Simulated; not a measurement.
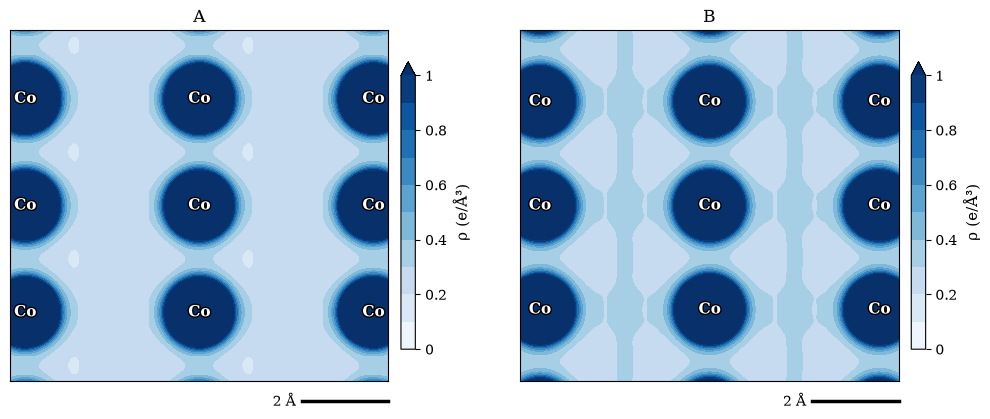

Co. The valence charge density (pseudo) of two cells that differ in size, on the (100) plane of each (indices in the axes of the calculation cell), at one length scale and on one colour scale: A has 11.6 Å³ an atom and B 10.8.

Method: DFT, revPBE, plane waves (420 eV) with PAW, scalar-relativistic.

The density is the valence pseudo-density of a PAW calculation; it isn't the true density close to the nuclei.

What changes from the larger cell to the smaller?

From the larger cell to the smaller, one Co–Co contact goes from 2.47 to 2.41 Å, and the density at its midpoint from 0.35 to 0.39 e/Å³.

Time and hardware: of two timed runs behind this, the shorter needed 2.3 s of wall time and the longer 2.7 s, on 2 threads of Intel Xeon 6975P-C (Granite Rapids). Shared hosts; development build.
